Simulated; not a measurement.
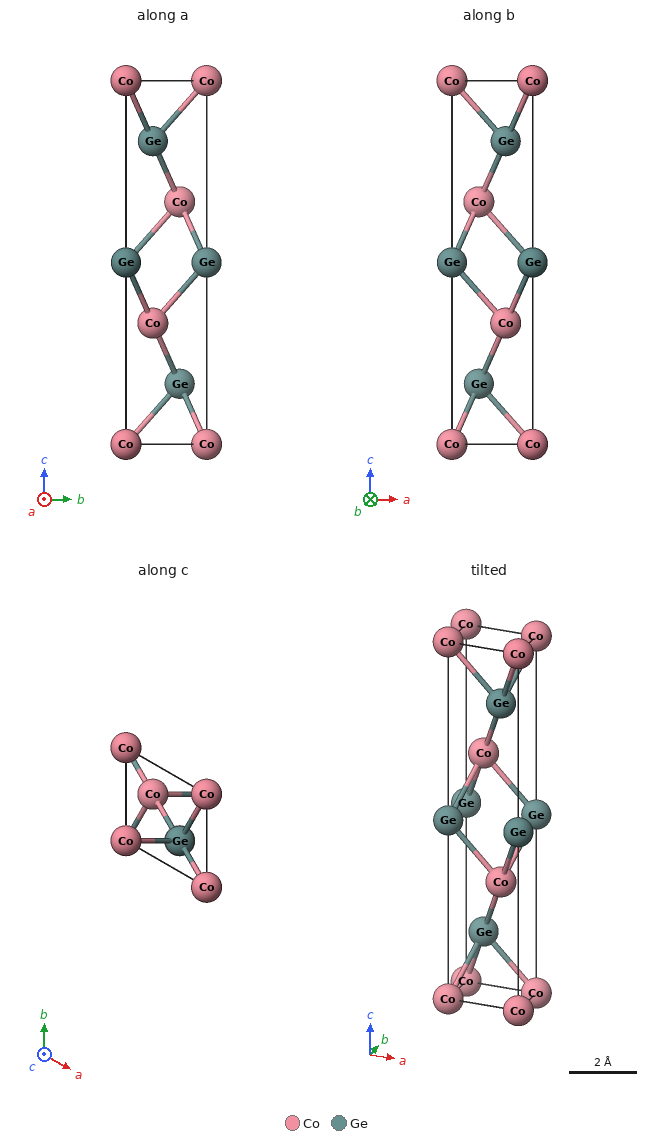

This ball-and-stick model is shown along the a axis, along the b axis, along the c axis and slightly off an axis. The lines enclose the conventional unit cell; boundary atoms appear with their images.

Lattice parameters: a = 2.791 Å, b = 2.791 Å, c = 10.911 Å, α = 90.00°, β = 90.00°, γ = 120.00°. Put a along x and b in the xy plane.

> Express the structure as a POSCAR file.

```
Co Ge
1.0
     2.791    0.000    0.000
    -1.396    2.417    0.000
     0.000    0.000   10.911
Co Ge
3 3
Direct
  0.0000 0.0000 0.0000
  0.6667 0.3333 0.3333
  0.3333 0.6667 0.6667
  0.3333 0.6667 0.1667
  0.0000 0.0000 0.5000
  0.6667 0.3333 0.8333
```

The structure was taken from a structure type filled with these elements by a generator (whether the compound takes this form wasn't checked). Earlier steps of the study, as a rule a relaxation of our own, may have changed the cell and positions, so they can lie some per cent off the listed ones. The program was used for an electronic-structure calculation on it.

Timing: a run of the PBEsol single point behind this (4 atoms in its input) took 53 s on one thread of Intel Xeon 6975P-C (Granite Rapids), with a peak memory of 0.87 GiB. The host was shared, and the program was a development build.
